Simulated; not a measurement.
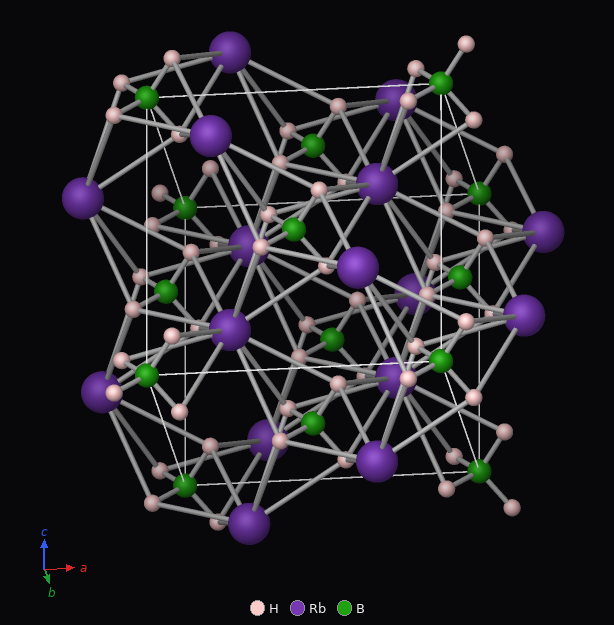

We look at a ball-and-stick model of the crystal from a general direction. Atoms at the boundary of the drawn cell (a repeat of the simulation cell) (the box) are drawn once for each face, edge or corner they touch. Atoms just outside the outline that bond to atoms inside are added.

RbBH4, a = 7.19 Å, b = 7.19 Å, c = 7.26 Å, α = 90.00°, β = 90.00°, γ = 90.00°.

Results below were computed with an electronic-structure code, DFT, r2SCAN+rVV10, plane waves, PAW; the settings were E_cut = 500 eV, k-points about 0.22 Å⁻¹ apart, Fermi-Dirac smearing of 0.03 eV, no spin polarisation.

Q: Metal or not?

A: An insulator at this level, with a gap of 6.24 eV, indirect; the smallest direct gap is 6.35 eV.

Q: How far is the cell from zero pressure?

A: The computed pressure is 0.0 GPa, close to zero.

Origin of the cell: a structure type filled with these elements by a generator (whether the compound takes this form wasn't checked). Earlier steps of the study may have refined or changed the cell and positions. An electronic-structure calculation with the program was run on it.

Time and hardware: the r2SCAN+rVV10 single point behind this (6 atoms in its input) took 13 s of wall time on 2 threads of Intel Xeon Platinum 8488C (Sapphire Rapids), with a peak memory of 0.88 GiB. The host was shared, so the time is rough. The program was a development build.
